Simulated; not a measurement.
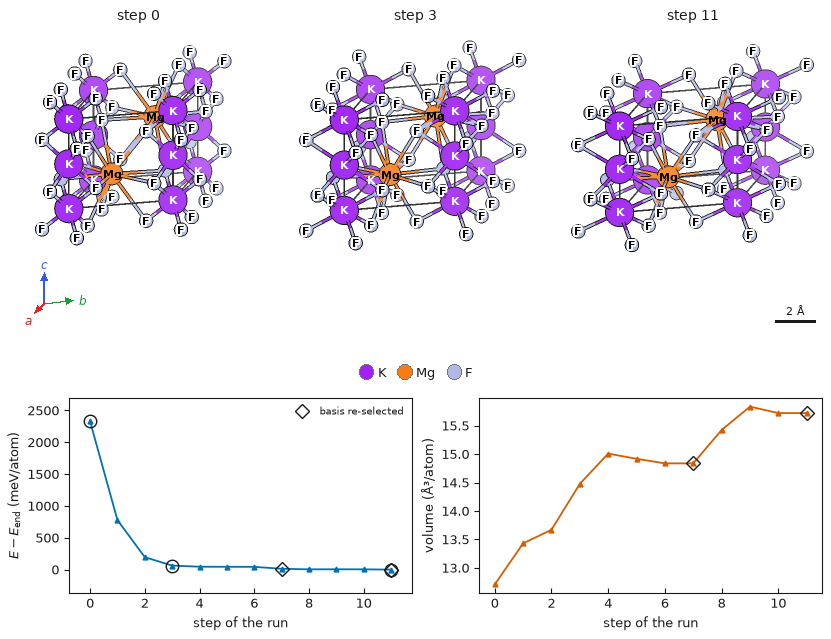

Frames of a relaxation of a crystal of KMgF3 (built on the hexagonal perovskite (2H)_194 type) (coarse preliminary run), marked on the history of the run. A ball-and-stick model of the cell of the calculation, seen slightly off an axis.

Case: hexagonal perovskite (2H) type (P6_3/mmc, No. 194).

The calculation used DFT PBE, scalar-relativistic, plane waves, PAW.

Input file:
```yaml
crystal:
  lattice:
    - [5.55884571, 0.0, 0.0]
    - [-2.779422855, 4.8141016005, 0.0]
    - [0.0, 0.0, 4.7492092122]
  atoms:
    - { symbol: K, position: [0.0, 0.0, 0.5] }
    - { symbol: K, position: [0.0, 0.0, 0.0] }
    - { symbol: Mg, position: [0.3333333333, 0.6666666667, 0.75] }
    - { symbol: Mg, position: [0.6666666667, 0.3333333333, 0.25] }
    - { symbol: F, position: [0.146, 0.2919999999, 0.25] }
    - { symbol: F, position: [0.854, 0.146, 0.75] }
    - { symbol: F, position: [0.854, 0.7080000001, 0.75] }
    - { symbol: F, position: [0.146, 0.854, 0.25] }
    - { symbol: F, position: [0.7080000001, 0.854, 0.25] }
    - { symbol: F, position: [0.2919999999, 0.146, 0.75] }
basis:
  ecutwfc: 420
kpoints:
  mp_grid: { grid: [6, 6, 4] }
hamiltonian:
  xc: pbe
scf:
  occupations: { method: gaussian, width: 0.1 }
  lower_state_search: "off"
output:
  forces: true
  stress: true
  eigenvalues: true
relax:
  adjacent_minimum: "off"
  f_tol: 0.04
  max_steps: 70
  cell: { stress_tol: 0.4 }
```

Run as
```bash
dft run input.yaml --threads 1 --pin off --max-ram 2560MiB --backend cpu --events-out ev --progress --plain --runs-dir out
```

Question: Describe the path.

Answer: After 9 accepted moves (11 points after the start) the energy has fallen by 2328 meV per atom. Largest force component: 15 eV/Å at the start, 0.0021 eV/Å at the end. The pressure goes from 80.56 to 0.20 GPa. The SCF was repeated twice at an unchanged geometry on a basis and grid sized afresh for the cell, which shifted the energy by 30.8 meV per atom at most. The largest moves relative to the cell, 0.58 Å, are those of F5, F6, F7, F8, F9 and F10. F10 goes along [2 1 0]. Mg and K stay in place. The drawn cell changes as follows: a = b 5.559 → 6.295 Å (+13.2 %), c 4.749 → 4.581 Å (−3.5 %); the volume changes by +23.7 %. Among the contacts that change: K1–F10 1.840 → 2.454 Å, K1–Mg3 3.422 → 3.811 Å, Mg3–F10 2.787 → 3.167 Å, Mg3–F5 2.982 → 2.718 Å. Among the angles between lasting bonds that change: K1–F9–K2 80.4° → 55.6°, F5–K2–F8 82.8° → 100.0°, F5–K2–F6 97.2° → 80.0°. The space group stays P6_3/mmc (No. 194). Energy changes below include the shifts from bases selected anew. From step 0 to 3: F atoms move most (0.51 Å), volume +13.9 %, energy −2264 meV per atom. From step 3 to 11: F atoms move most (0.04 Å), volume +8.6 %, energy −63.4 meV per atom.

A run of the PBE cell relaxation behind this (10 atoms in its input) took 1.8 min of wall time on one thread of Arm Neoverse V1, with a peak memory of 0.45 GiB. The host was shared, so the time is rough. The program was a development build.
